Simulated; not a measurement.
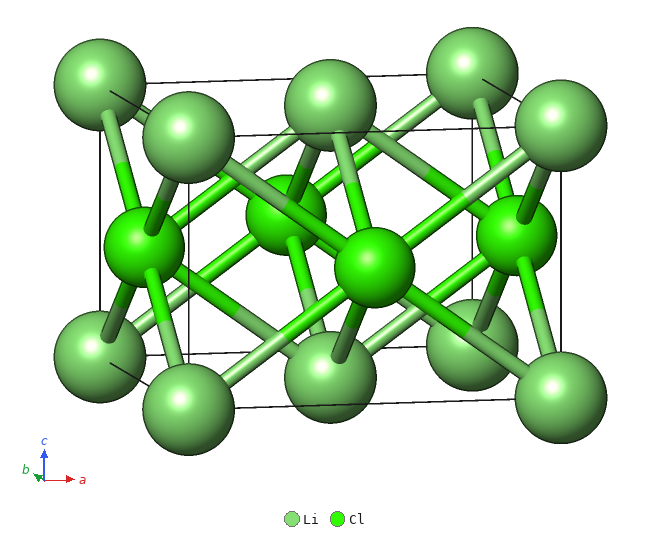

The figure gives a ball-and-stick picture of the atoms, viewed slightly off an axis. The conventional unit cell is drawn as a box.

LiCl, space group Cmmm (No. 65), a = 4.552 Å, b = 4.700 Å, c = 3.271 Å, α = 90.00°, β = 90.00°, γ = 90.00°. The cell started as a structure type filled with these elements by a generator (whether the compound takes this form wasn't checked). The cell was then strained or its atoms displaced on purpose. It went into a calculation with the program.

This one geometry was computed with an electronic-structure code (DFT, plane waves, PAW) at three levels of theory: PBE, r2SCAN and HSE06. It was relaxed with r2SCAN and then strained.

Question: How does the band gap change with the level of theory?

Answer: PBE: a gap of 4.43 eV, indirect; r2SCAN: a gap of 5.26 eV, indirect; HSE06: a gap of 5.69 eV, indirect.

Question: Collect the results in a table.

Answer:
| level | cutoff (eV) | k-mesh of the run's cell | gap (eV) | pressure (GPa) |
| --- | --- | --- | --- | --- |
| PBE | 420 | 8×8×8 | 4.43 | 0.3 |
| r2SCAN | 500 | 8×8×8 | 5.26 | 0.0 |
| HSE06 | 420 | 6×6×6 | 5.69 | -0.2 |

Gaps are taken on the k-mesh, the band path or extra points of each run.

Wall times with 2 atoms in the input: PBE single point, 2.2 s; r2SCAN single point, 3.7 s; HSE06 single point, 49 s. They ran on 4 threads (processor not recorded). Launch command: `dft run input.yaml --threads 4 --pin off --max-ram 3686MiB --backend cpu --events-out ev --progress --plain --runs-dir out`. The times give a sense of scale, and aren't a controlled comparison. The program was a development build.
